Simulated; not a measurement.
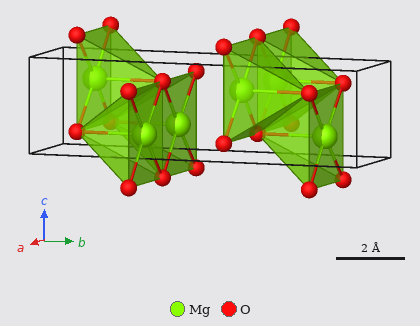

The input geometry (polyhedral view of the cell 2 times as large as that of the calculation, set on its symmetry axes, seen slightly off an axis; polyhedra are completed across the faces of the cell).

Band-structure calculation of MgO

The run: band-structure calculation of MgO (Cmcm, 4 atoms in the cell). Method and program: DFT, r2SCAN+rVV10, plane waves, PAW, no spin polarisation.

The structure was built on a prototype by a generator. The geometry comes from this level: r2scan-rvv10.

**The input**
```yaml
crystal:
  lattice:
    - [1.4236256415, -5.2133871308, 0.0]
    - [1.4236256415, 5.2133871308, 0.0]
    - [0.0, 0.0, 2.8951280288]
  atoms:
    - { symbol: Mg, position: [0.3509936282, 0.6490063718, 0.75] }
    - { symbol: Mg, position: [0.6490063718, 0.3509936282, 0.25] }
    - { symbol: O, position: [0.8547856986, 0.1452143014, 0.25] }
    - { symbol: O, position: [0.1452143014, 0.8547856986, 0.75] }
kpoints:
  mp_grid: { grid: [10, 10, 10] }
  band_path:
    path:
      - [0.0, 0.0, 0.0]
      - [-0.5, 0.5, 0.0]
      - [-0.2686419638, 0.7313580362, 0.0]
      - [0.2686419638, 0.2686419638, 0.0]
      - [0.0, 0.0, 0.5]
      - [0.2686419638, 0.2686419638, 0.5]
      - [-0.2686419638, 0.7313580362, 0.5]
      - [-0.5, 0.5, 0.5]
      - [0.0, 0.5, 0.0]
    npoints: 1
hamiltonian:
  xc: r2scan
  dispersion: rvv10
scf:
  occupations: { method: fermi_dirac, width: 0.03 }
  n_extra_bands: 5
output:
  forces: true
  stress: true
  eigenvalues: true
```

Hardware: 2 threads of Arm Neoverse V1, 24 GiB of memory available, shared host.

Launch command:
```bash
dft run input.yaml --threads 2 --pin off --max-ram 2211MiB --backend cpu --events-out ev --progress --plain --runs-dir out
```

**What the program printed**
```
scf.n_extra_bands = 5 over 16 filled bands (N_el = 32.0): the run solves 21 bands
Engine: dft, aarch64-unknown-linux-gnu
Pseudopotentials: kind: paw
Pseudopotential: Mg, paw, valence charge 10, recommended cutoff 500 eV (meta_gga), Mg.paw
Pseudopotential: O, paw, valence charge 6, recommended cutoff 500 eV (meta_gga), O.paw
Functional definition: r2SCAN+rVV10
  parameter k0 = 0.174
  parameter k1 = 0.065
  parameter a1 = 4.9479
  exchange = r2scan_x(k0 = k0, k1 = k1, a1 = a1)
  correlation = r2scan_c + rvv10(11.95, 0.0093)
Crystal: 4 atoms, lattice volume = 42.975 Å³
Basis set: ecut = 500 eV, 1105 PW (Γ), exchange–correlation on 180×180×96 points (64 copies of the dense FFT grid, shifted against one another)
Bands: 21, of which v1, the nominal top of the filled ones, is band 16 counted from 1 (15 counted from 0)
Symmetry: 8 space group operations
Space group: Cmcm (ITA 63), of the structure as read, at distance tolerance 3.5e-5 Å
k-points: 186 of 1000
Non-local potential: Mg, projectors of the file, l = 0: 3, l = 1: 2, l = 2: 1
Non-local potential: O, projectors of the file, l = 0: 2, l = 1: 2, l = 2: 1
PAW form: soft (Blöchl's): semilocal exchange-correlation on the pseudo side does not see the compensation charge
rVV10 density: all electrons in the spheres
PAW frozen core: Mg, regenerated for the run's functional (the file was generated under x = pbe(κ = 0.804, μ = 0.2195149727645171), c = pbe(β = 0.06672455060314922))
PAW frozen core: O, regenerated for the run's functional (the file was generated under x = pbe(κ = 0.804, μ = 0.2195149727645171), c = pbe(β = 0.06672455060314922))
PAW one-centre angular grid: Mg, 302 points (default); XC on 224 Gauss nodes
PAW one-centre angular grid: O, 302 points (default); XC on 160 Gauss nodes
Initial density: superposition of atomic densities (neutral atoms: chi_scale 0, normalization atom), corrected by the library's trained network
Initial wavefunctions: pseudopotential atomic-orbital guess
Functional: x = r2scan, c = r2scan + rvv10(b = 11.95, C = 0.0093); τ floored in thin density (d = 2e-4 eV/Å³)
SCF iter   1: F=—  HF=-4994.136281 eV  |F-HF|=—  |Δ(HF+E_count)|=         —  Δρ=8.67e-3  dr2=1.39e-2  dr2_τ=1.31e-1  ethr=1.77e-3  ⟨swp⟩=6.1  Hψ=19088  notcnv=0
preconditioner: auto → none  [insulator: Δε(μ)=3.889 eV  Ē_g=16.680 eV  σ=0.030 eV  W_gap=1.00  n_scr=14 (ndim 8)  ℏωp=22.7 eV  f_vac=0.057  D(μ)=0.00/eV (n_scr^D=0)  ε∞_Penn≈2.8]
SCF iter   2: F=—  HF=-4994.296263 eV  |F-HF|=—  |Δ(HF+E_count)|=   1.60e-1  Δρ=4.03e-3  dr2=3.54e-3  dr2_τ=2.51e-4  ethr=4.33e-5  ⟨swp⟩=3.0  Hψ=9747  notcnv=0  defer=186
SCF iter   3: F=—  HF=-4994.296439 eV  |F-HF|=—  |Δ(HF+E_count)|=   1.77e-4  Δρ=1.35e-3  dr2=3.96e-4  dr2_τ=4.80e-5  ethr=1.10e-5  ⟨swp⟩=2.2  Hψ=5922  notcnv=0  defer=186
SCF iter   4: F=—  HF=-4994.296368 eV  |F-HF|=—  |Δ(HF+E_count)|=   7.11e-5  Δρ=5.24e-4  dr2=1.14e-4  dr2_τ=1.95e-5  ethr=1.24e-6  ⟨swp⟩=2.0  Hψ=5239  notcnv=0  defer=186
SCF iter   5: F=—  HF=-4994.296338 eV  |F-HF|=—  |Δ(HF+E_count)|=   3.00e-5  Δρ=6.08e-5  dr2=1.93e-6  dr2_τ=2.62e-7  ethr=3.55e-7  ⟨swp⟩=2.0  Hψ=5004  notcnv=0  defer=186
SCF iter   6: F=—  HF=-4994.296339 eV  |F-HF|=—  |Δ(HF+E_count)|=   5.49e-7  Δρ=2.43e-5  dr2=8.00e-8  dr2_τ=1.72e-8  ethr=3.13e-10  ⟨swp⟩=8.8  Hψ=18620  notcnv=0
SCF iter   7: F=-4994.296339 eV  HF=-4994.296339 eV  |F-HF|=1.58e-9  |Δ(HF+E_count)|=   1.18e-7  Δρ=4.38e-6  dr2=3.96e-9  dr2_τ=5.98e-10  ethr=2.50e-10  ⟨swp⟩=2.8  Hψ=13060  notcnv=0
SCF 1 converged in 7 iterations: F = -4994.296339 eV  dr2 = 3.96e-9
  greatest PAW one-centre occupation: 1.000 electrons in one spin orbital (limit 2), on the Mg atom at site 1 (counted from 0), in its partial waves of l = 0
NSCF: frozen V_eff on 9 k-points
SCF converged after 7 iterations
Free energy (F): -4994.296339 eV
Harris-Foulkes:  -4994.296339 eV  (|F-HF|=1.58e-9)
Internal energy: -4994.296339 eV  (E = F + TS)
E sigma→0 (E₀):  -4994.296339 eV
Fermi energy:    7.985242 eV
--- Per-component energies (eV) ---
  E_band       = -677.500148
  E_kinetic    = 511.640087
  E_local      = -3727.605754  (includes V_loc(G=0)·N_el)
  E_nonlocal   = 285.197566
  E_hartree    = 1344.278683
  E_xc         = -204.314849
  E_vxc        = -296.296978  (∫ρ·V_xc dr)
  E_paw        = -911.611971  (= ΣΔE_a)
  E_vpaw       = -158.435290  (= ΣTr[D̂ρ^β])
  E_aug_tail   = 0.001549  (compensation charges beyond the density's cutoff)
  E_vtau       = 19.442031  (kinetic-family band-sum trace: ∫τ·v_τ [+ j·A + Jᵃ·Aᵃ] dr)
  E_ewald      = -2291.765352
  E_core_change = -0.116298  (= ΣΔE_core)
  E_smearing   = -0.000000  (= −TS)
  E_closure    = -0.000000  (closes the sum)
  Σ components = -4994.296339   (vs F -4994.296339, Δ=0.00e0)
--- Forces (eV/Å), atoms counted from 1 ---
  atom   1  Mg     0.00000000     0.00075147     0.00000000
  atom   2  Mg    -0.00000000    -0.00075147    -0.00000000
  atom   3  O      0.00000000    -0.00009893     0.00000000
  atom   4  O     -0.00000000     0.00009893    -0.00000000
  max |Σ_I F_I| component: 6.94e-18 eV/Å
--- Stress (GPa, compression-positive) ---
       -0.005929       0.000000      -0.000000
        0.000000       0.015394      -0.000000
       -0.000000      -0.000000       0.025347
  P = ⅓ Tr σ = 0.0116 GPa (0.116 kbar)
--- Band table (eV; the first three rows and the last of 186) ---
  k-point 0: bands = ["-68.9747", "-68.9676", "-34.1968", "-34.1466", "-34.0284", "-34.0276", "-34.0125", "-34.0112", "-11.8732", "-10.9331", "2.2900", "5.1187", "5.3961", "5.8206", "5.8547", "5.8897", "9.8836", "16.4824", "17.0363", "17.7486", "20.5084"]
  k-point 1: bands = ["-68.9741", "-68.9674", "-34.1953", "-34.1477", "-34.0338", "-34.0264", "-34.0177", "-34.0121", "-11.7991", "-10.8955", "2.3915", "4.6971", "5.3986", "5.4085", "5.8607", "5.8787", "10.2569", "16.8226", "17.0848", "17.8491", "20.7170"]
  k-point 2: bands = ["-68.9726", "-68.9669", "-34.1911", "-34.1509", "-34.0478", "-34.0346", "-34.0232", "-34.0110", "-11.5927", "-10.8017", "2.6741", "3.8193", "4.4391", "5.4445", "5.8031", "5.8462", "11.0782", "17.1343", "17.2008", "18.0984", "20.2342"]
  k-point 185: bands = ["-68.9670", "-68.9670", "-34.1727", "-34.1727", "-34.0785", "-34.0785", "-34.0116", "-34.0116", "-10.7662", "-10.7662", "1.8217", "1.8217", "5.1572", "5.1572", "5.6500", "5.6500", "13.4057", "13.4057", "18.1472", "18.1472", "21.6259"]
```

**File bands.tsv**
```
# k_distance	band_0	band_1	band_2	band_3	band_4	band_5	band_6	band_7	band_8	band_9	band_10	band_11	band_12	band_13	band_14	band_15	band_16	band_17	band_18	band_19	band_20
# fermi_ev = 7.985242
# lock_threshold_ev = 1e-6
# [0, 0, 0] at k_distance = 0.000000
# [-0.5, 0.5, 0] at k_distance = 0.602601
# [-0.2686419638, 0.7313580362, 0] at k_distance = 1.623702
# [0.2686419638, 0.2686419638, 0] at k_distance = 2.248366
# [0, 0, 0.5] at k_distance = 3.855626
# [0.2686419638, 0.2686419638, 0.5] at k_distance = 5.041280
# [-0.2686419638, 0.7313580362, 0.5] at k_distance = 5.665945
# [-0.5, 0.5, 0.5] at k_distance = 6.687045
# [0, 0.5, 0] at k_distance = 8.263666
# levels_relative_to = fermi_ev
# free_energy_ev = -4994.296339
# largest_residual_norms_ev = 3.244e-4 3.482e-4 4.312e-4 4.126e-4 3.768e-4 4.663e-4 5.239e-4 5.156e-4 1.315e-3 2.678e-3 1.052e-3 1.434e-3 1.472e-3 2.038e-3 1.189e-3 1.503e-3 9.855e-4 1.096e-3 1.086e-3 9.926e-4 9.802e-4
0.000000	-76.959919	-76.952855	-42.182050	-42.131840	-42.013628	-42.012820	-41.997777	-41.996490	-19.858461	-18.918300	-5.695226	-2.866574	-2.589134	-2.164674	-2.130538	-2.095556	1.898360	8.497185	9.051014	9.763348	12.523133
0.602601	-76.959622	-76.953139	-42.176472	-42.137586	-42.013287	-42.012837	-41.997313	-41.997278	-19.719620	-19.082699	-4.566330	-4.058668	-2.765812	-2.674665	-2.251809	-1.992714	3.956307	6.036675	9.583596	11.842052	11.994058
1.623702	-76.951682	-76.951166	-42.156760	-42.156565	-42.073342	-42.070814	-41.995812	-41.994635	-18.713025	-18.706204	-6.206839	-5.722765	-3.354500	-2.731271	-2.476745	-2.467396	4.229362	7.951859	8.748957	11.456872	13.244325
2.248366	-76.951682	-76.951166	-42.156760	-42.156565	-42.073342	-42.070814	-41.995812	-41.994635	-18.713025	-18.706204	-6.206839	-5.722765	-3.354500	-2.731271	-2.476745	-2.467396	4.229362	7.951859	8.748957	11.456872	13.244325
3.855626	-76.952266	-76.952266	-42.156380	-42.156380	-42.065234	-42.065234	-41.996793	-41.996793	-18.758596	-18.758596	-5.816381	-5.816381	-3.416984	-3.416984	-2.335536	-2.335536	6.358342	6.358342	9.067121	9.067121	13.532029
5.041280	-76.947414	-76.947414	-42.146006	-42.146006	-42.070908	-42.070908	-42.044242	-42.044242	-18.401399	-18.401399	-5.458720	-5.458720	-4.277114	-4.277114	-2.698260	-2.698260	7.146016	7.146016	9.622540	9.622540	11.565221
5.665945	-76.947414	-76.947414	-42.146006	-42.146006	-42.070908	-42.070908	-42.044242	-42.044242	-18.401399	-18.401399	-5.458720	-5.458720	-4.277114	-4.277114	-2.698260	-2.698260	7.146016	7.146016	9.622540	9.622540	11.565221
6.687045	-76.952257	-76.952257	-42.157927	-42.157927	-42.063713	-42.063713	-41.996794	-41.996794	-18.751487	-18.751487	-6.163498	-6.163498	-2.828005	-2.828005	-2.335291	-2.335291	5.420496	5.420496	10.161965	10.161965	13.640635
8.263666	-76.951506	-76.951213	-42.159105	-42.154326	-42.073177	-42.072694	-41.995454	-41.994722	-18.754496	-18.642798	-6.142441	-5.856917	-3.414109	-2.668886	-2.512893	-2.429521	4.437247	7.337107	9.168445	11.342606	13.177642
```

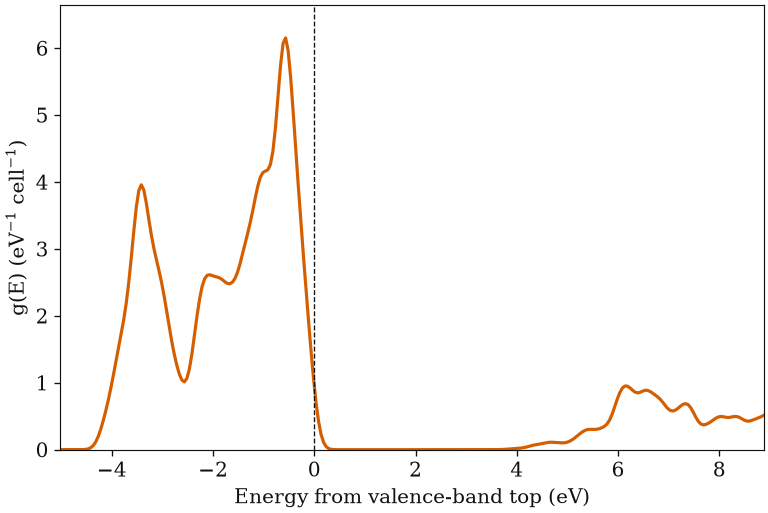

Density of states (the curve is built from the levels of the k mesh with Gaussians 0.3 eV wide, which also blur the band edges), with energies from the valence-band top. There is a gap of 3.88 eV on the k-point mesh. Small ripples come from the finite k-point mesh.

**Summary**

| quantity | value |
| --- | --- |
| outcome | converged |
| space group (tolerance 0.01 Å) | Cmcm (63) |
| electrons treated | 32 |
| free energy | −4994.2963 eV |
| Fermi energy | 7.985 eV |
| gap on the k-point mesh | 3.88 eV |
| pressure | 0.01 GPa |
| largest force (length of the vector) | 0.001 eV/Å |
| wall time | 20 s (CPU time 39 s) |
| peak memory | 0.67 GiB |
